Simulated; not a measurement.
Given this structure, the input geometry of an electronic-structure calculation (not necessarily at equilibrium); the starting structure was generated, so it need not be a known form of this composition, written in its standard cell:

Space group P6_3/mmc (No. 194). a = 3.101 Å, b = 3.101 Å, c = 5.059 Å, α = 90.00°, β = 90.00°, γ = 120.00°
| atom | site | symmetry | x | y | z |
| --- | --- | --- | --- | --- | --- |
| Li | 2c | -6m2 | 0.3333 | 0.6667 | 0.2500 |

> Predict the [211] zone-axis pattern (200 kV, kinematic, B = 0.3 Å²).

The spots form a centred rectangular net with both shortest vectors at d = 2.37 Å, 80.2° apart. They are 0 1 -1 and -1 1 1. The pattern has symmetry 2mm. A glide plane extinguishes reflections such as 2 -1 -3, 1 1 -3; reflections such as 3 -3 -3, 0 3 -3 are allowed by the space group but vanish because the atoms sit on special positions.

Strongest reflections with d > 0.80 Å, one of each family (|F|² from tabulated Gaussian fits of the electron scattering factors, times a small damping for the curvature of the Ewald sphere):

```csv
hkl,d (Å),I (strongest = 100)
1 -1 -1,2.372,100
1 -2 0,1.550,34
1 0 -2,1.841,15
2 -3 -1,0.995,6
2 -2 -2,1.186,4
2 0 -4,0.921,2
```

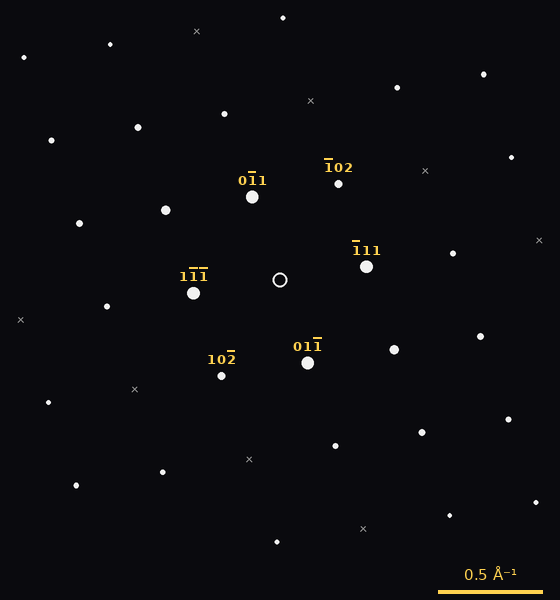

Calculated pattern, seen from the source side with [211] pointing towards the source; crosses mark the places of extinct reflections.

The run behind this (2 atoms in its input) took 1.8 s on 2 threads (processor not recorded). The program was a development build.
